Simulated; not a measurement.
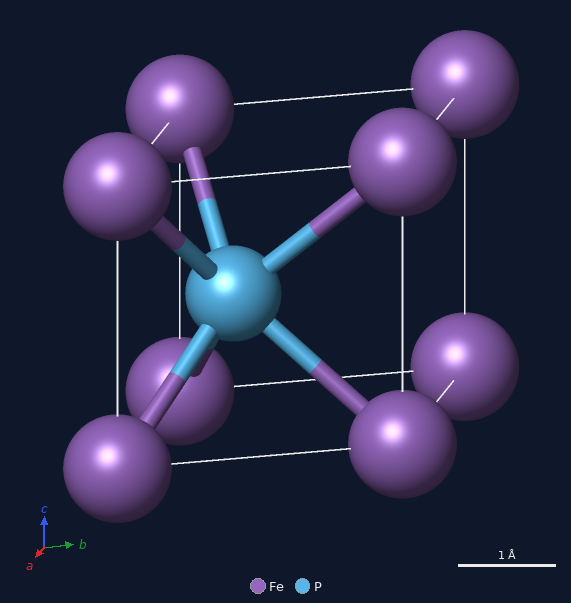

Crystal structure, ball-and-stick style, seen slightly off an axis. One conventional unit cell is framed, with atoms on its boundary repeated. Cell: a = 3.11 Å, b = 3.11 Å, c = 3.03 Å, α = 90.00°, β = 90.00°, γ = 120.00°.

The geometry is that of a generated cell, made by putting these elements into a known structure type (the compound may or may not exist in this form), without relaxation. An electronic-structure calculation with the program was run on it.

> Notes on the structure:

Its composition is FeP. The symmetry is that of P-6m2 (No. 187), on a primitive hexagonal lattice. Prototype: tungsten carbide (WC) type. Cell content 1 Fe, 1 P; Z = 1. About every Fe there are six P in a trigonal prismatic arrangement at about 2.3 Å. P bonds to six Fe in a trigonal prismatic arrangement at about 2.3 Å. The bonds build a three-dimensional framework.

Method used: unnamed code, DFT, PAW plane waves, PBE. It ran with plane-wave cutoff 420 eV, k-points about 0.35 Å⁻¹ apart, Fermi-Dirac smearing of 0.1 eV, spinor wavefunctions.

> Which atoms carry magnetic moments in this run, and how do they order?

The state reached is ferromagnetic. Sizes: Fe 1.3 μB; net moment 2.6 μB in the run's cell of 4 atoms.

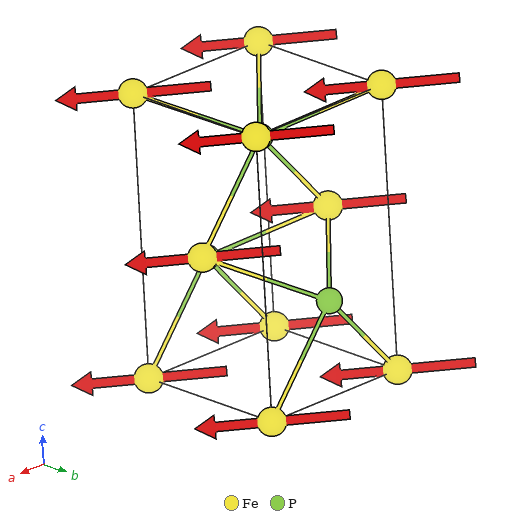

Site moments above 0.25 μB as arrows, small induced ones on non-metal atoms left out (red along the largest or up, blue against, purple across). The run's cell of 4 atoms is drawn in a reduced setting, so axes and origin can differ from the first picture.

> What is the electronic character?

A metal: bands cross the Fermi level.

> What net charge does each kind of atom have (Bader)?

Fe +0.46 e; P -0.46 e.

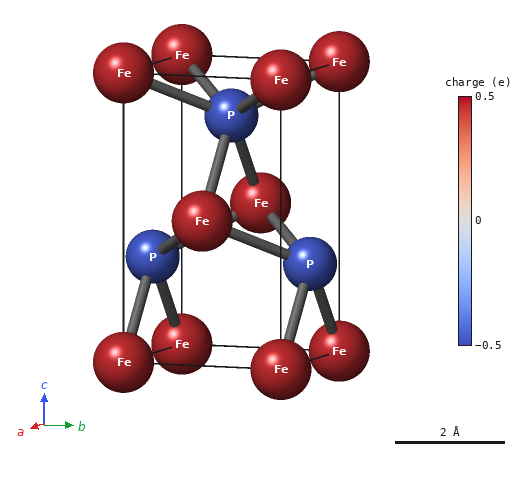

The atoms coloured by those charges. The run's cell of 4 atoms is drawn in a reduced setting, so axes and origin can differ from the first picture.

> Does this geometry sit at a stationary point of the energy?

No. All forces vanish to within 0.01 eV/Å. The pressure is -9.0 GPa, so the cell would contract. The stress isn't hydrostatic: its largest component is 16.4 GPa in size.

The run behind this (4 atoms in its input) took 4 min on 2 threads (processor not recorded). The program was a development build.
